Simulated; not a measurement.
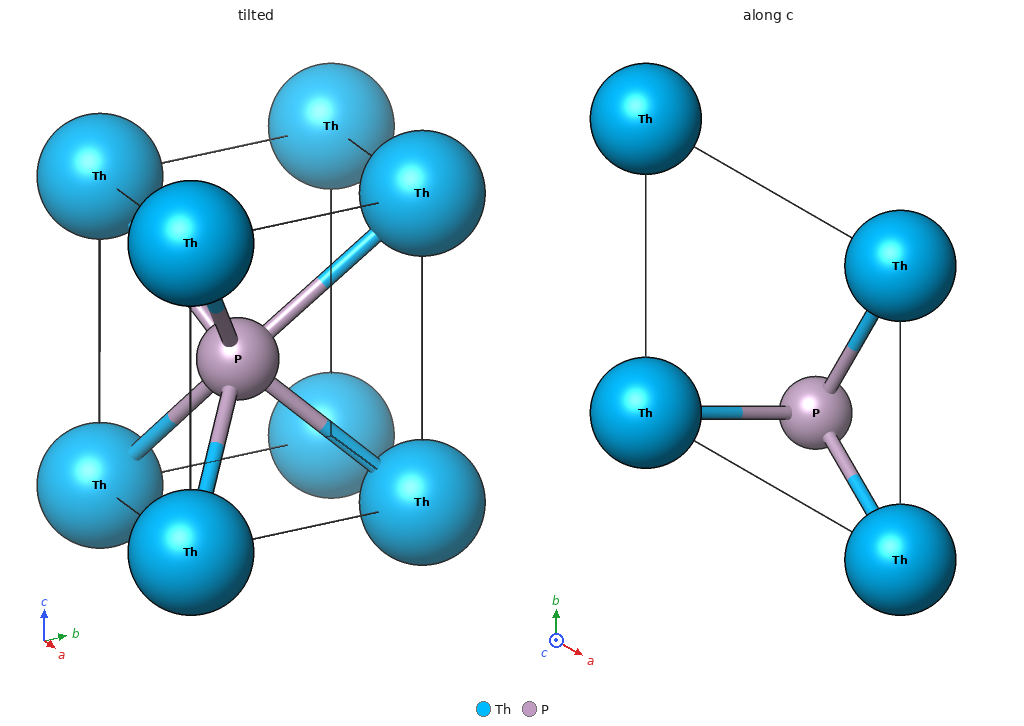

Figure: ball-and-stick view slightly off an axis and along the c axis. Thin lines show the conventional unit cell, with boundary atoms drawn in all their periodic places.

ThP, tungsten carbide (WC) type, space group P-6m2 (No. 187), a = 3.951 Å, b = 3.951 Å, c = 3.758 Å, α = 90.00°, β = 90.00°, γ = 120.00°. The model was built from a structure type filled with these elements by a generator (whether the compound takes this form wasn't checked). Earlier steps of the study may have refined or changed the cell and positions. A calculation with the program used it as input.

This one geometry was computed with an electronic-structure code (DFT, plane waves, PAW) at five levels of theory: PBE, PBEsol, LDA, PBE with spin-orbit coupling and r2SCAN.

Question: Which level gives the highest pressure at this volume, and what does that say about its equilibrium volume?

Answer: Highest: r2SCAN (0.7 GPa), which points to the largest equilibrium volume. Lowest, with the smallest volume: LDA (-4.7 GPa). Levels within 0.5 GPa of each other can't be told apart.

Question: How does the band gap change with the level of theory?

Answer: All levels give a metal.

Question: Collect the results in a table.

Answer:
| level | cutoff (eV) | k-mesh of the run's cell | gap (eV) | pressure (GPa) |
| --- | --- | --- | --- | --- |
| PBE | 420 | 10×10×10 | metal | 0.0 |
| PBEsol | 420 | 10×10×10 | metal | -3.2 |
| LDA | 420 | 10×10×10 | metal | -4.7 |
| PBE with spin-orbit coupling | 420 | 10×10×10 | metal | -0.3 |
| r2SCAN | 500 | 10×10×10 | metal | 0.7 |

Gaps are taken on the k-mesh, the band path or extra points of each run.

Wall-clock times with 2 atoms in the input: PBEsol single point, 3.4 s; LDA single point, 3.5 s; r2SCAN single point, 9.2 s; PBE single point, 17 s; PBE single point with spin-orbit coupling, 19 s. They ran on 2 threads of Arm Neoverse V2. Launch command: `dft run input.yaml --threads 2 --pin off --max-ram 3072MiB --backend cpu --events-out ev --progress --plain --runs-dir out`. Each time covers all that its run computed. The hosts were shared with other jobs. The program was a development build.
